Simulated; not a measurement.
## Band-structure calculation, with input and output: GaN (part 2 of 2)

GaN (P6₃/mmc, 4 atoms in the cell); DFT, HSE06, plane waves, PAW, no spin polarisation; cutoff 420 eV, 6×6×4 k-mesh, fixed occupations. The structure was built on a prototype by a generator. The geometry comes from this level: r2SCAN.

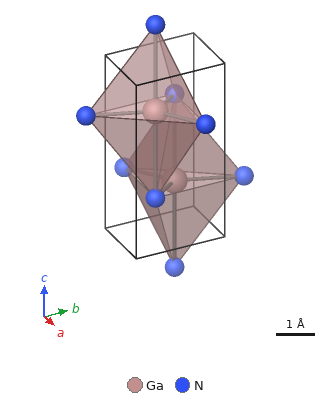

*The input geometry (polyhedral view of the cell of the calculation, seen slightly off an axis; polyhedra are completed across the faces of the cell).*

## File bands.tsv
```
# k_distance	band_0	band_1	band_2	band_3	band_4	band_5	band_6	band_7	band_8	band_9	band_10	band_11	band_12	band_13	band_14	band_15	band_16	band_17	band_18	band_19	band_20	band_21	band_22
# fermi_ev = 9.810367
# lock_threshold_ev = 1e-6
# [0, 0, 0] at k_distance = 0.000000
# [0.5, 0, 0] at k_distance = 1.099261
# [0.3333333333, 0.3333333333, 0] at k_distance = 1.733919
# [0, 0, 0.5] at k_distance = 3.164835
# [0.5, 0, 0.5] at k_distance = 4.264096
# [0.3333333333, 0.3333333333, 0.5] at k_distance = 4.898754
# levels_relative_to = fermi_ev
# free_energy_ev = -8335.841468
# largest_residual_norms_ev = 4.493e-4 4.700e-4 5.384e-4 9.089e-4 1.018e-3 1.210e-3 1.152e-3 1.138e-3 8.493e-4 1.377e-3 1.375e-3 3.707e-4 3.083e-4 3.181e-4 3.986e-4 9.598e-4 5.506e-4 3.986e-4 1.100e-3 4.678e-4 6.868e-4 6.876e-4 1.030e-3
0.000000	-18.335395	-17.819552	-16.497459	-16.497459	-16.487796	-16.487796	-16.333944	-16.333944	-16.253145	-16.190429	-16.190429	-13.651823	-7.158085	-2.278262	-2.278262	-0.993863	-0.993863	0.000000	2.665763	3.450955	9.755652	9.755652	11.389923
1.099261	-17.628286	-17.595493	-16.431523	-16.413411	-16.385602	-16.299481	-16.291044	-16.278210	-16.248257	-16.167691	-14.595299	-13.803110	-7.556199	-6.348265	-4.345852	-4.304555	-2.292313	-2.135704	4.576162	6.474941	7.880120	9.839308	11.500262
1.733919	-17.556261	-17.556261	-16.438512	-16.360104	-16.360104	-16.352549	-16.352549	-16.297323	-16.242586	-16.167903	-13.943981	-13.943981	-6.794532	-6.368258	-6.368258	-3.973606	-3.152328	-3.152328	7.673095	8.445060	8.445060	9.030539	10.850626
3.164835	-17.865019	-17.865019	-16.519093	-16.519093	-16.519093	-16.519093	-16.237243	-16.237243	-16.237243	-16.237243	-15.602258	-15.602258	-3.705661	-3.705661	-1.629248	-1.629248	-1.629248	-1.629248	4.955744	4.955744	9.445455	9.445455	10.186615
4.264096	-17.470609	-17.470609	-16.494583	-16.494583	-16.315813	-16.315813	-16.296562	-16.296562	-16.228963	-16.228963	-14.265837	-14.265837	-7.999049	-7.999049	-3.365833	-3.365833	-1.292102	-1.292102	5.549916	5.549916	7.755851	7.755851	11.043494
4.898754	-17.409442	-17.409442	-16.511802	-16.511802	-16.314347	-16.314347	-16.298355	-16.298355	-16.267948	-16.267948	-13.945334	-13.945334	-7.614739	-7.614739	-5.557032	-5.557032	-0.650630	-0.650630	6.887044	6.887044	8.920139	8.920139	9.996717
```

## File v_z.tsv
```
# z_ang	v_es[eV]	v_tot[eV]
# format = dft-planar-average/11
# xc	hse06
# density_cutoff_ev	1680
# datasets	Ga=:simpson_from_first_knot:soft:fock:shift=0	N=:simpson_from_first_knot:soft:fock:shift=0
# lattice	3.300034826	-0.000000000	0.000000000
# lattice	-1.650017413	2.857913992	0.000000000
# lattice	0.000000000	0.000000000	4.755874676
# sites	4
# site	31	0.000000000	1.905275995	1.188968669
# site	31	1.650017413	0.952637997	3.566906007
# site	7	1.650017413	0.952637997	1.188968669
# site	7	0.000000000	1.905275995	3.566906007
0.000000	1.186803e1	4.787029e0
0.148621	1.157071e1	4.485943e0
0.297242	1.053906e1	3.176342e0
0.445863	8.721973e0	5.856933e-1
0.594484	6.116460e0	-3.013381e0
0.743105	3.064434e0	-6.995727e0
0.891727	2.147530e-1	-1.055948e1
1.040348	-1.809692e0	-1.300747e1
1.188969	-2.532900e0	-1.387628e1
1.337590	-1.809692e0	-1.300747e1
1.486211	2.147530e-1	-1.055948e1
1.634832	3.064434e0	-6.995727e0
1.783453	6.116460e0	-3.013381e0
1.932074	8.721973e0	5.856933e-1
2.080695	1.053906e1	3.176342e0
2.229316	1.157071e1	4.485943e0
2.377937	1.186803e1	4.787029e0
2.526558	1.157071e1	4.485943e0
2.675180	1.053906e1	3.176342e0
2.823801	8.721973e0	5.856933e-1
2.972422	6.116460e0	-3.013381e0
3.121043	3.064434e0	-6.995727e0
3.269664	2.147530e-1	-1.055948e1
3.418285	-1.809692e0	-1.300747e1
3.566906	-2.532900e0	-1.387628e1
3.715527	-1.809692e0	-1.300747e1
3.864148	2.147530e-1	-1.055948e1
4.012769	3.064434e0	-6.995727e0
4.161390	6.116460e0	-3.013381e0
4.310011	8.721973e0	5.856933e-1
4.458633	1.053906e1	3.176342e0
4.607254	1.157071e1	4.485943e0
```

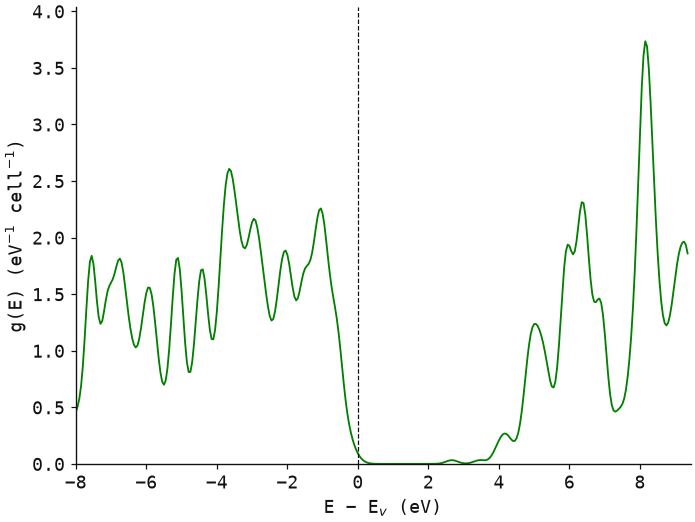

*Density of states (the curve is built from the levels of the k mesh with Gaussians 0.4 eV wide, which also blur the band edges), with energies from the valence-band top.*

There is a gap of 2.67 eV on the k-point mesh. Small ripples come from the finite k-point mesh.

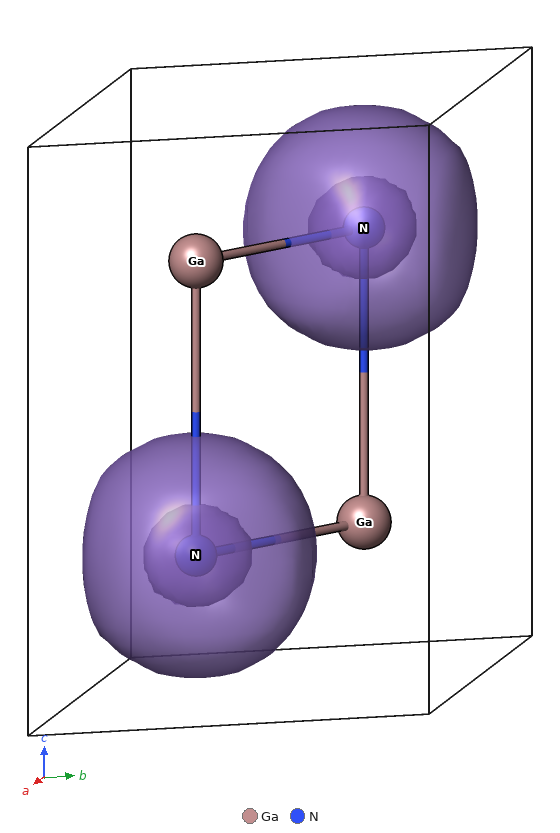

*Isosurface of the ELF at 0.65 (purple), seen slightly off an axis. Core shells and regions of very low density are left out. Sticks mark near contacts. The outline is the cell set on symmetry axes.*

Along the contacts the grid gives the following. Ga–N (1.91 Å): the ELF is about 0.50 at the midpoint. The plotted fields are those of the smooth pseudo-waves, so they aren't physical inside the PAW spheres.

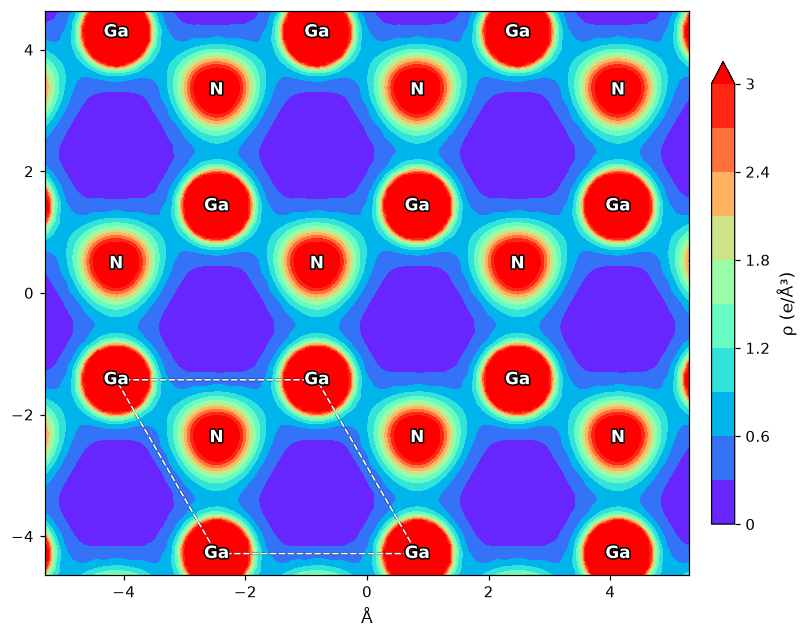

*Valence pseudo-density on the (001) plane of the conventional cell.*

The section cuts through Ga and N sites. Ga–N (1.91 Å): ρ is about 0.81 e/Å³ halfway. Away from the nuclei the density in this plane falls to 0.05 e/Å³ at its lowest.

The run was set up as follows.

## The input
```yaml
crystal:
  lattice:
    - [3.3000348257, 0.0, 0.0]
    - [-1.6500174128, 2.8579139924, 0.0]
    - [0.0, 0.0, 4.7558746756]
  atoms:
    - { symbol: Ga, position: [0.3333333333, 0.6666666667, 0.25] }
    - { symbol: Ga, position: [0.6666666667, 0.3333333333, 0.75] }
    - { symbol: "N", position: [0.6666666667, 0.3333333333, 0.25] }
    - { symbol: "N", position: [0.3333333333, 0.6666666667, 0.75] }
kpoints:
  mp_grid: { grid: [6, 6, 4] }
  band_path:
    path:
      - [0.0, 0.0, 0.0]
      - [0.5, 0.0, 0.0]
      - [0.3333333333, 0.3333333333, 0.0]
      - [0.0, 0.0, 0.5]
      - [0.5, 0.0, 0.5]
      - [0.3333333333, 0.3333333333, 0.5]
    npoints: 1
hamiltonian:
  xc: hse06
scf:
  occupations: { method: fixed }
  n_extra_bands: 5
output:
  forces: true
  stress: true
  eigenvalues: true
  write_density: true
  write_potential: true
  elf: true
  volumetric_format: npy
```

Launch command:
```bash
dft run input.yaml --threads 2 --pin off --max-ram 2211MiB --backend cpu --events-out ev --progress --plain --runs-dir out
```

## Key numbers

| quantity | value |
| --- | --- |
| outcome | converged |
| space group (tolerance 0.01 Å) | P6₃/mmc (194) |
| electrons treated | 36 |
| free energy | −8335.8415 eV |
| Fermi energy | 9.810 eV |
| gap on the k-point mesh | 2.67 eV |
| pressure | −0.24 GPa |
| largest force (length of the vector) | under 0.001 eV/Å |
| hardware | 2 threads of Arm Neoverse N1, 54 GiB of memory available, shared host |
| wall time | 1.9 min (CPU time 3.5 min) |
| peak memory | 1.2 GiB |

## Notes

The program warns: the exchange loop's threshold is looser than advised for the stress; the SCF threshold is looser than advised for the printed stress.
